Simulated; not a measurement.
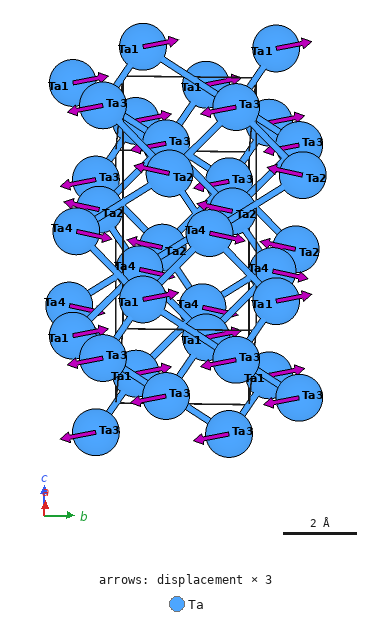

This is a relaxation of crystalline Ta (built on the iodine_64 type) (coarse preliminary run). The starting structure is drawn; purple arrows show the displacements (the part carried along by the change of the cell is left out), 3 times their true length.

Style: ball-and-stick. Shown: the conventional cell (2 times the calculation's cell), from a free direction. Lengths and directions refer to the drawn axes.

Case: iodine type (Cmce, No. 64).

All numbers below come from DFT PBE, scalar-relativistic, plane waves, PAW. Set-up: plane-wave cutoff 420 eV; k-point mesh 6 × 6 × 2; occupations gaussian; smearing width 0.1 eV; no spin polarisation; cell and atoms relaxed; force threshold 0.04 eV/Å; at most 70 steps.

Q: What happened in the run?

A: The largest moves relative to the cell, 0.34 Å, are those of Ta1, Ta2, Ta3 and Ta4. Ta4 goes roughly along +b. The drawn cell changes as follows: a 5.585 → 4.696 Å (−15.9 %), b 3.691 → 3.360 Å (−9.0 %), c 7.528 → 9.309 Å (+23.7 %); the volume changes by −5.3 %. Some distances before and after: Ta1–Ta3 2.081 → 2.871 Å, Ta1–Ta1 3.347 → 2.887 Å, Ta1–Ta1 (another image) 3.691 → 3.360 Å, Ta1–Ta3 (another image) 3.127 → 2.870 Å. Bond angles that change, for instance: Ta3–Ta1–Ta4 81.6° → 108.3°, Ta3–Ta1–Ta3 87.9° → 71.7°, Ta4–Ta1–Ta4 85.3° → 71.7°. The space group (tolerance 0.01 Å) goes from Cmce (No. 64) to Fmmm (No. 69). Over 10 accepted moves (12 points after the start) the energy falls by 1586 meV per atom. Largest force component: 7.6 eV/Å at the start, 0.0002 eV/Å at the end. Pressure: 19.87 GPa at the start and −0.03 GPa at the end. At 2 points the geometry stayed and the basis and grid were re-selected for the new cell (energy shift of 3.1 meV per atom at most each time). The run took roughly 20 core-seconds on a shared host.

Limits of the set-up: the k-point mesh may be coarse for a cell with partly filled bands.
